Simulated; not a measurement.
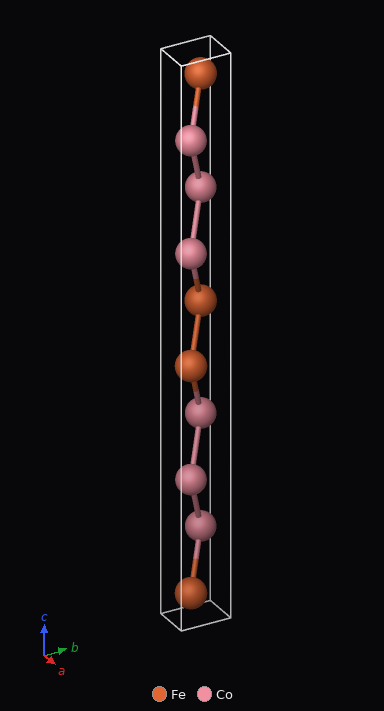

We look at a ball-and-stick model of the crystal slightly off an axis. One conventional unit cell is framed, with atoms on its boundary repeated. Cell: a = 2.49 Å, b = 2.49 Å, c = 20.18 Å, α = 90.00°, β = 90.00°, γ = 120.00°.

Provenance: a structure type filled with these elements by a generator (whether the compound takes this form wasn't checked). Earlier steps of the study may have refined or changed the cell and positions. A calculation with the program used it as input.

Q: Explain the picture.

A: The stoichiometry is Fe₂Co₃. The symmetry is that of P6_3/mmc (No. 194), on a primitive hexagonal lattice. Atoms per cell: 10 (4 Fe, 6 Co). Each Fe has nine Fe and three Co in an anticuboctahedral arrangement (about 2.5 Å to Fe, 2.5 Å to Co). Co takes two kinds of site: 4f with nine Co and three Fe in an anticuboctahedral arrangement (about 2.5 Å to Co, 2.5 Å to Fe); 2d with twelve Co in an anticuboctahedral arrangement at about 2.5 Å. The bonds build a three-dimensional framework.

Run with DFT PBE, scalar-relativistic, plane waves, PAW and these settings: a cutoff energy of 420 eV, Brillouin-zone sampling on an 18×18×2 mesh, Gaussian smearing of 0.1 eV, collinear spins.

Q: Which atoms carry magnetic moments in this run, and how do they order?

A: The state reached is antiferromagnetic. Sizes: Fe 1.5 μB and Co 1.5 to 1.7 μB; net moment 0.0 μB in the run's cell of 10 atoms.

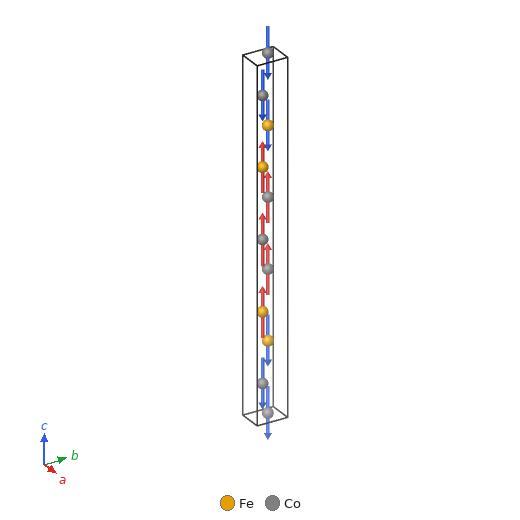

Site moments above 0.25 μB as arrows, small induced ones on non-metal atoms left out (red along the largest or up, blue against, purple across). The run's cell of 10 atoms is drawn, so axes and origin can differ from the first picture.

Q: Classify it as metallic or gapped, with the value.

A: No gap: in this calculation bands cross the Fermi level.

Q: Give the Bader charge of each element.

A: Fe +0.04 e; Co -0.05 to +0.01 e.

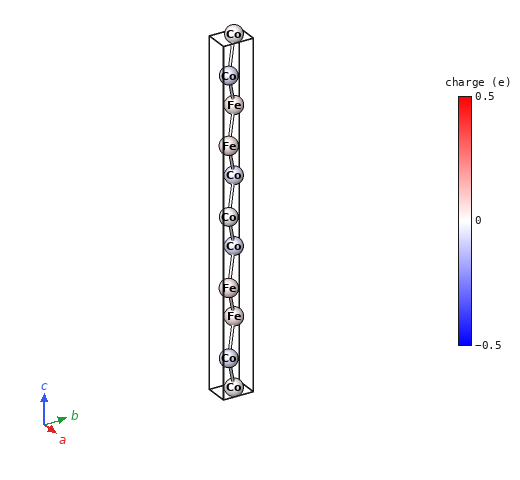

The atoms coloured by those charges. The run's cell of 10 atoms is drawn, so axes and origin can differ from the first picture.

Q: Is this the optimised geometry for these settings?

A: Yes. All forces vanish to within 0.01 eV/Å. The pressure is 0.0 GPa, close to zero.

The run behind this (10 atoms in its input, 2 SCF iterations) took 8.5 min (wall time) on one thread of Intel Xeon Platinum 8488C (Sapphire Rapids), with a peak memory of 1.5 GiB. The command was `dft run input.yaml --threads 1 --pin off --max-ram 2560MiB --backend cpu --events-out ev --progress --plain --runs-dir out`. The host was shared, so the time is rough. The program was a development build.
